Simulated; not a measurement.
**AlIn3N4: density, localisation and related maps**

The calculation's input:

```
crystal:
  lattice:
    - [3.4296653081, 0.0, 0.0]
    - [-1.7148326541, 2.9701772833, 0.0]
    - [0.0, 0.0, 11.2086392234]
  atoms:
    - { symbol: Al, position: [0.3333333333, 0.6666666667, 0.0028455804] }
    - { symbol: In, position: [0.3333333333, 0.6666666667, 0.4995056014] }
    - { symbol: In, position: [0.6666666667, 0.3333333333, 0.2378813417] }
    - { symbol: In, position: [0.6666666667, 0.3333333333, 0.7616346784] }
    - { symbol: "N", position: [0.3333333333, 0.6666666667, 0.1690809962] }
    - { symbol: "N", position: [0.3333333333, 0.6666666667, 0.6918418968] }
    - { symbol: "N", position: [0.6666666667, 0.3333333333, 0.4301790913] }
    - { symbol: "N", position: [0.6666666667, 0.3333333333, 0.9570308141] }
kpoints:
  mp_grid: { grid: [12, 12, 2] }
  band_path:
    path:
      - [0.0, 0.0, 0.0]
      - [0.5, 0.0, 0.0]
      - [0.3333333333, 0.3333333333, 0.0]
      - [0.0, 0.0, 0.5]
      - [0.5, 0.0, 0.5]
      - [0.3333333333, 0.3333333333, 0.5]
    npoints: 1
hamiltonian:
  xc: pbe
scf:
  occupations: { method: fermi_dirac, width: 0.02 }
  n_extra_bands: 12
magnetization:
  noncollinear: true
  spin_orbit: true
output:
  forces: true
  stress: true
  eigenvalues: true
  write_density: true
  write_potential: true
  elf: true
  volumetric_format: npy
```

Below, planes, directions and counts refer to the conventional cell (a = 3.43 Å, b = 3.43 Å, c = 11.21 Å, α = 90.00°, β = 90.00°, γ = 120.00°).

Space group P3m1; started from the ordered alloy on wurtzite lattice prototype, which need not be the ambient phase; computed pressure about 4 GPa in this cell.

Computed with an electronic-structure code, DFT, PBE with spin-orbit coupling, plane waves, PAW.

In a PAW calculation such maps are meaningful between the atoms, not at the nuclei.

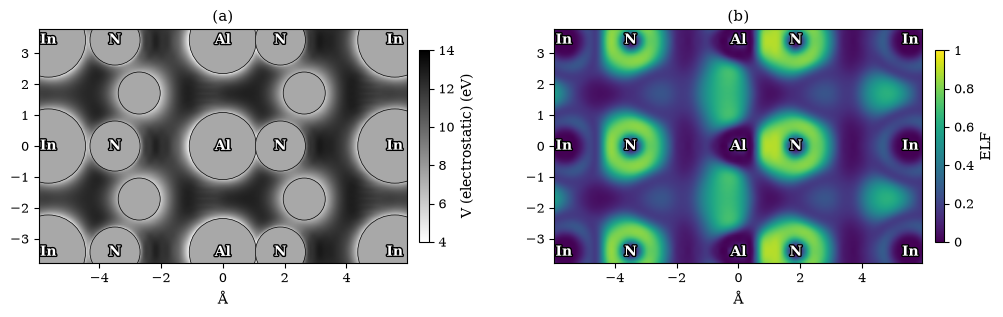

Figure 1. (a) electrostatic potential (local pseudopotential plus Hartree) felt by an electron; (b) electron localisation function on the (11̄0) plane of the conventional cell. Grey discs cover the atomic cores in the potential map.

Read the bonding off the picture.

- The plane passes through Al, In and N nuclei.
- Al–N (1.86 Å): the ELF peaks at about 0.90 between the atoms; a polar covalent bond.
- Outside the cores the potential energy rises away from the atoms and is highest about 1.3 Å from the nearest atoms; its zero is arbitrary.

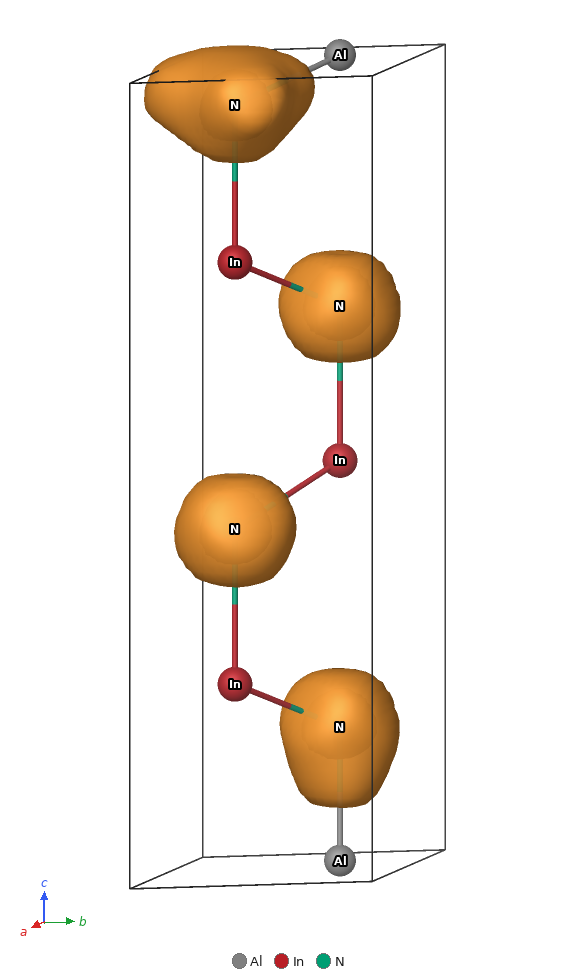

Figure 2. Isosurface of the electron localisation function at 0.75 (orange), seen slightly off an axis. Core shells and regions of very low density are left out. Sticks mark near contacts.

What do the ELF domains correspond to?

The surface consists of two regions on N in which the atom's valence shell and bonds are merged and two regions wrapped around N (the valence shell of each), counted in one cell of 8 atoms. Regions shared between cells count once. Along the contacts the grid gives the following. In–N (2.12 Å): the ELF peaks at about 0.85 in the valence shell of N, 0.7 Å from its nucleus, and is about 0.25 at the midpoint; no localised pair shows between them.

Does the calculation make it a metal, or give it a gap?

It is gapped, with a Kohn–Sham gap of 0.28 eV on the k-point mesh, an upper bound to the gap of this method.

The run behind this (8 atoms in its input) took 33 s on one NVIDIA H100 GPU, with 2 threads of AMD EPYC 7R13 (Zen 3). The host was shared, so the time is rough. The program was a development build.
